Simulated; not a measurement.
**Cu: single-point calculation (part 2 of 2)**

The same run, continued: Cu (slab, 5 atoms in the cell); DFT, PBE, all-electron LAPW, scalar-relativistic, no spin polarisation; 15×15×1 k-mesh, Fermi–Dirac smearing of 0.08 eV.

Geometry of the input (Å; fractional positions):
```
2.5590  0.0000  0.0000
-1.2795  2.2162  0.0000
0.0000  0.0000  24.4423
Cu 0.0000  0.0000  0.3273
Cu 0.3333  0.6667  0.4137
Cu 0.0000  0.0000  0.5000
Cu 0.3333  0.6667  0.5863
Cu 0.0000  0.0000  0.6727
```

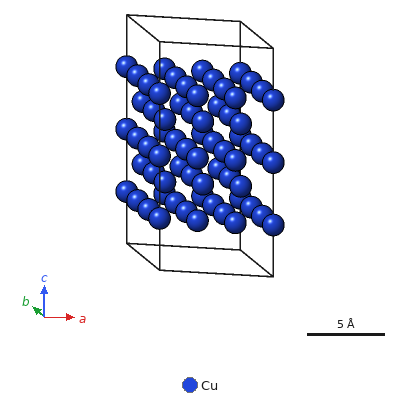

**Figure 1.** The input geometry (spheres-only view of the 3 × 3 repeat of the cell, with the vacuum cut short, seen slightly off an axis). An atom can appear more than once, as a periodic image.

**Output, continued**
```
  k-point 2: bands = ["-108.2317", "-108.1662", "-108.1660", "-107.8875", "-107.8875", "-65.6062", "-65.5870", "-65.5758", "-65.5404", "-65.5266", "-65.5136", "-65.5124", "-65.5039", "-65.5035", "-65.2640", "-65.2640", "-65.2541", "-65.2541", "-65.2119", "-65.2118", "-4.1120", "-3.2357", "-1.9995", "-0.7791", "-0.3762", "1.0756", "1.1001", "1.1710", "1.3289", "1.4306", "1.4440", "1.5297", "1.5571", "1.6024", "1.7021", "1.7245", "1.7263", "1.8577", "1.9376", "1.9979", "2.0766", "2.2050", "2.3165", "2.3420", "2.5253", "2.5350", "2.7463", "2.7677", "3.0025", "4.2497", "5.2221", "8.9163", "9.4797", "9.9030", "11.1437", "11.4619", "13.6392"]
  k-point 26: bands = ["-108.2227", "-108.1575", "-108.1574", "-107.8788", "-107.8788", "-65.6326", "-65.6300", "-65.5915", "-65.5579", "-65.5573", "-65.5560", "-65.5468", "-65.5315", "-65.5278", "-65.3073", "-65.3073", "-65.3068", "-65.3068", "-65.2039", "-65.2038", "0.3555", "0.4313", "0.4504", "0.5343", "0.5649", "0.6672", "0.7098", "0.8153", "0.8308", "1.1952", "1.2495", "1.3052", "1.6417", "1.6554", "1.7084", "1.7110", "1.8469", "1.9830", "2.3071", "2.5504", "2.5747", "2.6510", "2.6726", "2.7036", "2.7182", "7.7058", "7.8787", "7.9052", "8.2048", "8.6254", "8.7452", "8.9447", "9.9011", "11.1512", "11.4845", "11.8043", "12.1854"]
--- Löwdin populations: 5 sites ---
  site symbol       q [e]
     0     Cu     28.8784
     1     Cu     28.8524
     2     Cu     28.8395
     3     Cu     28.8524
     4     Cu     28.8784
  spilling = 0.004819 (of n_electrons = 145.000000)
```

**File dos.tsv**
```
# E-E_F[eV]	g_bin_mean(E)[states/eV]	N(E)
# format = dft-dos/2
# fermi_ev = 4.350075
# fermi_mp_grid = 15 15 1
# fermi_mp_shift = 0 0 0
# tetrahedron_fermi_ev = 4.367519
# g_bin_mean(E): the states in a bin one row spacing wide, centred on E, divided by that spacing. States that the method places at a single energy (under output.dos.method: tetrahedron, those of a tetrahedron whose four corners have one energy) are counted whole in the row whose bin holds that energy (on the edge of two bins, in the lower row). The sum of g_bin_mean over a run of rows, times the row spacing, is the number of states from half a spacing under the first of them to half a spacing over the last (a plain sum, not the trapezoid rule).
-14.000000	0.000000e0	4.000000e1
-13.800000	0.000000e0	4.000000e1
-13.600000	0.000000e0	4.000000e1
-13.400000	0.000000e0	4.000000e1
-13.200000	0.000000e0	4.000000e1
-13.000000	0.000000e0	4.000000e1
-12.800000	0.000000e0	4.000000e1
-12.600000	0.000000e0	4.000000e1
-12.400000	0.000000e0	4.000000e1
-12.200000	0.000000e0	4.000000e1
-12.000000	0.000000e0	4.000000e1
-11.800000	0.000000e0	4.000000e1
-11.600000	0.000000e0	4.000000e1
-11.400000	0.000000e0	4.000000e1
-11.200000	0.000000e0	4.000000e1
-11.000000	0.000000e0	4.000000e1
-10.800000	0.000000e0	4.000000e1
-10.600000	0.000000e0	4.000000e1
-10.400000	0.000000e0	4.000000e1
-10.200000	0.000000e0	4.000000e1
-10.000000	0.000000e0	4.000000e1
-9.800000	0.000000e0	4.000000e1
-9.600000	0.000000e0	4.000000e1
-9.400000	0.000000e0	4.000000e1
-9.200000	0.000000e0	4.000000e1
-9.000000	1.030939e-1	4.000084e1
-8.800000	2.223113e-1	4.004312e1
-8.600000	2.415261e-1	4.008932e1
-8.400000	2.253536e-1	4.013560e1
-8.200000	2.483365e-1	4.018219e1
-8.000000	4.646277e-1	4.025515e1
-7.800000	4.829795e-1	4.034806e1
-7.600000	4.887657e-1	4.044686e1
-7.400000	5.060374e-1	4.054545e1
-7.200000	5.170750e-1	4.064851e1
-7.000000	5.231884e-1	4.075202e1
-6.800000	7.086135e-1	4.086417e1
-6.600000	8.129137e-1	4.102572e1
-6.400000	8.537828e-1	4.119452e1
-6.200000	8.917007e-1	4.136739e1
-6.000000	9.480222e-1	4.155187e1
-5.800000	1.008344e0	4.174636e1
-5.600000	1.192236e0	4.195813e1
-5.400000	1.567571e0	4.224039e1
-5.200000	1.801063e0	4.257591e1
-5.000000	2.566900e0	4.299478e1
-4.800000	4.348406e0	4.368921e1
-4.600000	4.699832e0	4.455430e1
-4.400000	4.666078e0	4.555995e1
-4.200000	1.159805e1	4.711645e1
-4.000000	6.754904e0	4.914611e1
-3.800000	7.501552e0	5.045201e1
-3.600000	1.355992e1	5.263393e1
-3.400000	1.504515e1	5.582020e1
-3.200000	7.465257e0	5.735842e1
-3.000000	1.857203e1	6.033657e1
-2.800000	1.869350e1	6.395838e1
-2.600000	2.580875e1	6.877048e1
-2.400000	1.507591e1	7.264830e1
-2.200000	1.617453e1	7.570682e1
-2.000000	1.627520e1	7.877833e1
-1.800000	2.247763e1	8.275124e1
-1.600000	2.960010e1	8.796792e1
-1.400000	8.039185e0	9.200905e1
-1.200000	2.210909e0	9.279796e1
-1.000000	1.767461e0	9.316385e1
-0.800000	1.908632e0	9.352824e1
-0.600000	1.770842e0	9.390998e1
-0.400000	1.702059e0	9.424698e1
-0.200000	1.818705e0	9.459734e1
0.000000	1.833677e0	9.496792e1
0.200000	1.746823e0	9.532256e1
0.400000	1.686394e0	9.567846e1
0.600000	1.677704e0	9.599599e1
0.800000	1.607380e0	9.634112e1
1.000000	1.420072e0	9.663675e1
1.200000	1.395761e0	9.691463e1
1.400000	1.453618e0	9.719914e1
1.600000	1.868914e0	9.753628e1
1.800000	1.577887e0	9.787690e1
2.000000	1.452338e0	9.818640e1
2.200000	1.379842e0	9.846394e1
2.400000	1.418040e0	9.874346e1
2.600000	1.397552e0	9.902658e1
2.800000	1.597742e0	9.930852e1
3.000000	1.180130e0	9.961026e1
3.200000	1.124279e0	9.982825e1
3.400000	9.927817e-1	1.000528e2
3.600000	9.053273e-1	1.002258e2
3.800000	7.678982e-1	1.004242e2
4.000000	6.840759e-1	1.005470e2
4.200000	6.976737e-1	1.006796e2
4.400000	6.640977e-1	1.008213e2
4.600000	6.889257e-1	1.009493e2
4.800000	1.180606e0	1.011132e2
5.000000	1.757563e0	1.014112e2
5.200000	3.034232e0	1.018711e2
5.400000	2.594500e0	1.024896e2
5.600000	2.261849e0	1.029500e2
5.800000	2.650818e0	1.034578e2
6.000000	2.659089e0	1.039895e2
6.200000	2.683012e0	1.045186e2
6.400000	3.039390e0	1.050740e2
6.600000	2.837465e0	1.056580e2
6.800000	2.525316e0	1.062295e2
7.000000	2.317371e0	1.067131e2
7.200000	2.247921e0	1.071492e2
7.400000	2.773752e0	1.076529e2
7.600000	3.100582e0	1.082327e2
7.800000	3.059939e0	1.088804e2
8.000000	3.033112e0	1.094784e2
```

**File populations.tsv**
```
# site	symbol	l	j	q
# orbitals = lowdin
# n_electrons = 145.000000
# spilling = 0.004819
# projection_atom_Cu: 1s2 2s2 2p6 3s2 3p6 3d10 4s1
0	Cu	0_1S	-	1.999994
0	Cu	0_2S	-	1.999705
0	Cu	0_3S	-	1.992140
0	Cu	0_4S	-	1.074267
0	Cu	1_2P	-	5.999999
0	Cu	1_3P	-	5.999234
0	Cu	2_3D	-	9.813096
1	Cu	0_1S	-	1.999992
1	Cu	0_2S	-	1.999617
1	Cu	0_3S	-	1.989816
1	Cu	0_4S	-	1.058511
1	Cu	1_2P	-	5.999999
1	Cu	1_3P	-	5.999270
1	Cu	2_3D	-	9.805207
2	Cu	0_1S	-	1.999992
2	Cu	0_2S	-	1.999614
2	Cu	0_3S	-	1.989732
2	Cu	0_4S	-	1.052060
2	Cu	1_2P	-	5.999999
2	Cu	1_3P	-	5.999280
2	Cu	2_3D	-	9.798841
3	Cu	0_1S	-	1.999992
3	Cu	0_2S	-	1.999617
3	Cu	0_3S	-	1.989816
3	Cu	0_4S	-	1.058512
3	Cu	1_2P	-	5.999999
3	Cu	1_3P	-	5.999270
3	Cu	2_3D	-	9.805200
4	Cu	0_1S	-	1.999994
4	Cu	0_2S	-	1.999705
4	Cu	0_3S	-	1.992140
4	Cu	0_4S	-	1.074268
4	Cu	1_2P	-	5.999999
4	Cu	1_3P	-	5.999234
4	Cu	2_3D	-	9.813093
```

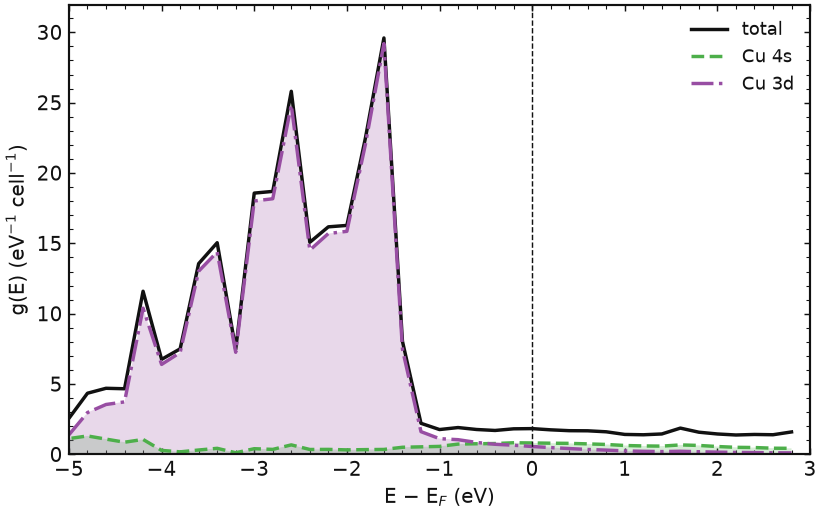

**Figure 2.** Density of states (projected on atomic shells), with energies from the Fermi level. There are states at the Fermi level: a metal at this level of theory.

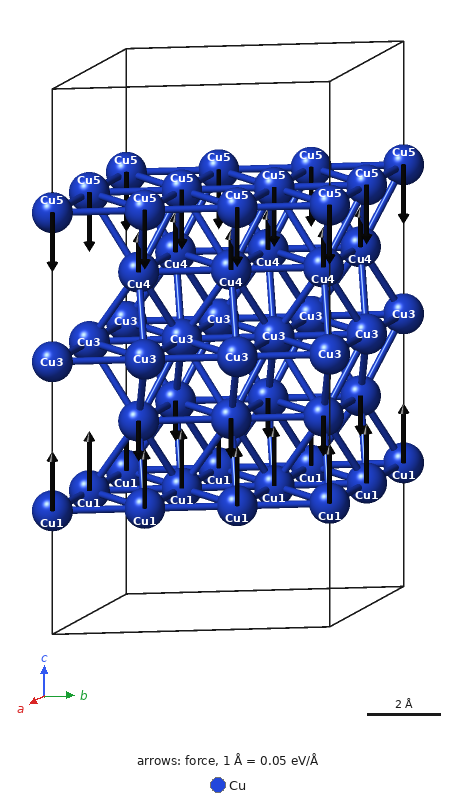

**Figure 3.** Forces on the atoms as black arrows (ball-and-stick view of the 2 × 3 repeat of the cell, with the vacuum cut short, seen slightly off an axis; atoms are numbered from 1 in the order of the input). The largest act on Cu1, Cu5 (0.08 eV/Å); Cu2, Cu4 (0.06 eV/Å). The geometry is not a stationary point of this energy.

The run behind this (5 atoms in its input) needed 27 s (wall time) on 2 threads of AMD EPYC 9R45 (Zen 5), with a peak memory of 0.74 GiB. The command was `dft run input.yaml --threads 2 --pin off --max-ram 4096MiB --backend cpu --events-out ev --progress --plain --runs-dir out`. The host was shared, and the program was a development build.
